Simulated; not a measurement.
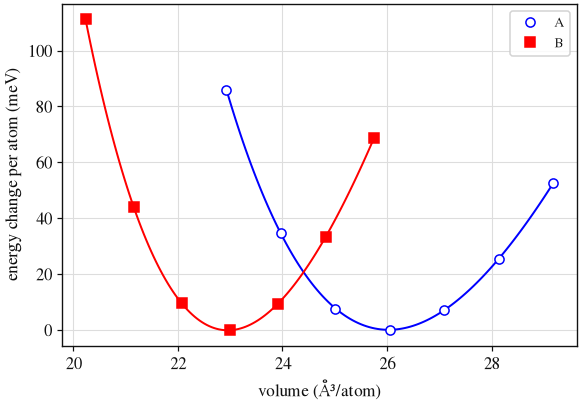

The figure compares two calculations of the energy against volume, each curve from its own zero. The first is for Pd, space group Fd-3m (No. 227).

The cell holds 2 atoms.

Calculation: plane-wave DFT, scalar-relativistic PAW made under PBE with cores redone for the functional, no dispersion; the given relaxed cell is scaled uniformly, energy at zero smearing counts from the unscaled cell, pressure at the given Fermi-Dirac smearing is positive in compression. Level: BLYP, spin-polarised. The state reached is ferromagnetic.

- wave cutoff: 420 eV
- smearing width: 0.05 eV
- k mesh: 10×10×10

In the second, the level changes from BLYP to PBEsol, each curve being scaled from that level's own relaxed cell. The second calculation uses k mesh 11×11×11.

**Which of A and B is the second calculation, and what did the change do?**

B. The equilibrium volume falls from 26.03 to 22.96 Å³/atom (−12 %) and the bulk modulus rises from 56.6 to 83.5 GPa (+48 %).

For both, limits of the calculation: search for a lower magnetic state is off.

V0 and the bulk modulus come from third-order Birch–Murnaghan fits.

Wall-clock times with 2 atoms in the input: BLYP equation of state (7 runs), 3.1 to 4.4 s each on 2 threads (processor not recorded); PBEsol equation of state (7 runs), 3.7 to 6.3 s each on 2 threads of Arm Neoverse V1. This isn't a like-for-like benchmark. Some hosts were shared, and the program was a development build.
